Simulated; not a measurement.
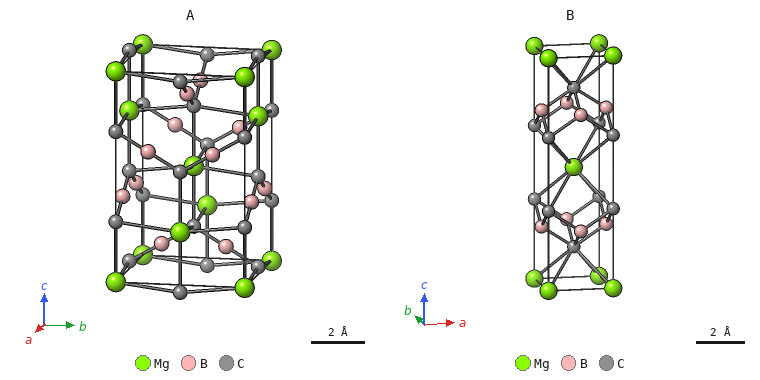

Two structures of MgB$_{2}$C$_{2}$, each relaxed to rest (conventional cells in solid outline, small ones repeated, not to one scale). Method: DFT, PBEsol, plane waves, PAW, without spin polarisation.

**What structure does each panel show?**

A: 20 atoms a cell on a body-centred tetragonal lattice, I4_1/amd. B: ThCr₂Si₂ type, I4/mmm.

**What is the energy order of the two?**

A is lower, by 43 meV/atom at this level of theory (energies at zero smearing). Volumes: A 10.2, B 7.9 Å³/atom.

One or both may be structure types tried for this composition rather than known phases.

Of two timed runs behind this (PBEsol relaxation), the shorter needed 7.1 s of wall time and the longer 20 s, on 2 to 4 threads of AMD EPYC 9R45 (Zen 5) or Arm Neoverse V1. Shared hosts; development build.
